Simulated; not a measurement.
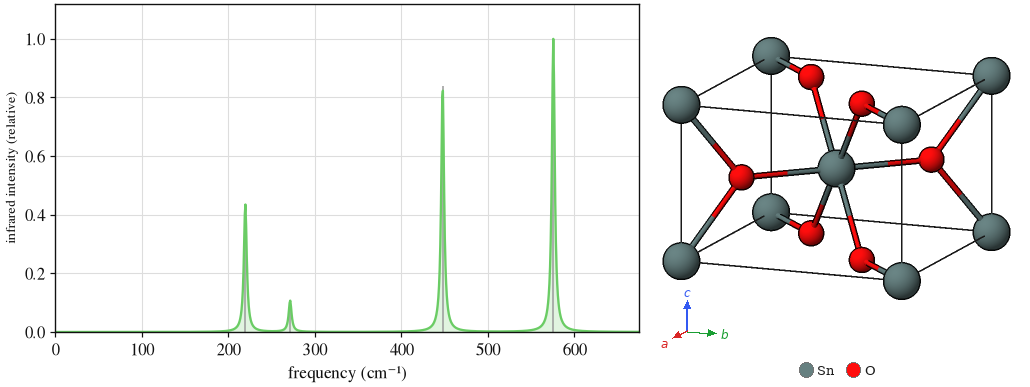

How it was computed, with an electronic-structure code: perturbation theory at the zone centre of a relaxed insulator, optical modes (intensities summed over a level), dielectric tensors and Born charges, a negative frequency is imaginary, spin-unpolarised plane waves. Level: PBEsol.

```
            setting   value
periodic directions       3
         potentials     PAW
        wave cutoff  420 eV
             k mesh   4×4×6
```

Starting cell:
```yaml
crystal:
  lattice:
    - [4.76912, 0.00000, 0.00000]
    - [0.00000, 4.76912, 0.00000]
    - [0.00000, 0.00000, 3.21198]
  atoms:
    - { symbol: Sn, position: [0.50000, 0.50000, 0.50000] }
    - { symbol: Sn, position: [0.00000, 0.00000, 0.00000] }
    - { symbol: O, position: [0.19372, 0.80628, 0.50000] }
    - { symbol: O, position: [0.80628, 0.19372, 0.50000] }
    - { symbol: O, position: [0.30628, 0.30628, 0.00000] }
    - { symbol: O, position: [0.69372, 0.69372, 0.00000] }
```

**Figure.** Infrared spectrum of the zone-centre phonons for SnO₂, space group P4_2/mnm (No. 136) (cell built by us, not taken from a database). Lines are broadened by Lorentzians of 4 cm⁻¹ full width; the spectrum is scaled to its strongest line. These are zero-field (TO) frequencies; inactive modes don't show. The conventional cell is drawn beside the plot.

The strongest infrared line is at 575.7 cm⁻¹, followed by 447.8 (84 % of it), 219.8 (44 % of it) and 271.5 (11 % of it).

Caveats: empty bands loosely converged; response not fully shown to be converged on the k mesh; reference bands not vouched for.

Timing: the PBEsol phonon run behind this took 42 s on one NVIDIA H100 GPU, with 2 threads of AMD EPYC 7R13 (Zen 3). The host was shared, so the time is rough. The program was a development build.
